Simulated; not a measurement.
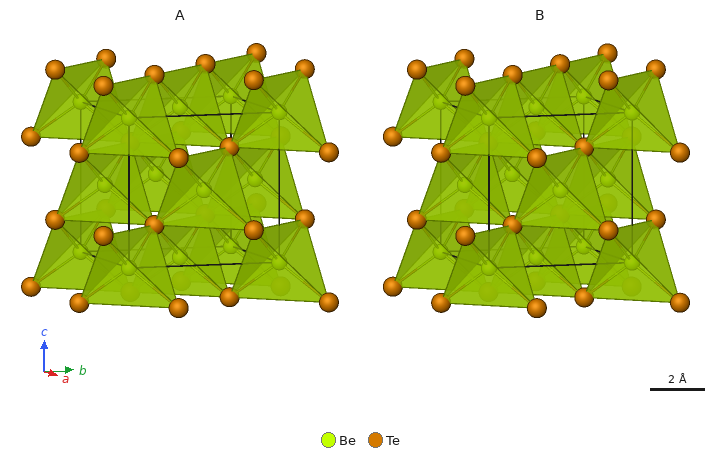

Two geometries of crystalline BeTe (built on the zincblende type) at its r2SCAN-relaxed geometry: one is the relaxed structure, the other was perturbed away from it. Style: polyhedral. Shown: the conventional cell (4 times the calculation's cell), slightly off an axis. Lengths and directions refer to the drawn axes.

Computed with DFT, r2SCAN, plane waves, PAW. (plane-wave cutoff 500 eV; k-point mesh 8 × 8 × 8; occupations fixed; no spin polarisation)

> Which is the distorted one, and what does the distortion cost?

Structure A is the perturbed one. The cell is strained by +5.0 % along b and none across it (volume +5.0 %). The atoms were relaxed with r2SCAN under that strain, and this is a single point on that geometry. It costs 17.2 meV per atom. Pressure: 0.0 GPa before, −2.6 GPa after. The principal stresses (compression positive) are −4.8 GPa along b and −1.6 GPa across it. All forces vanish by symmetry. Some distances before and after: Be–Te 2.450 → 2.491 Å. The space group (tolerance 0.01 Å) goes from F-43m (No. 216) to I-4m2 (No. 119).

Cost: of two timed runs behind this (r2SCAN single point; inputs of 2 atoms), the shorter took 11 s of wall time and the longer 12 s, on 2 threads (processor not recorded). The program was a development build.
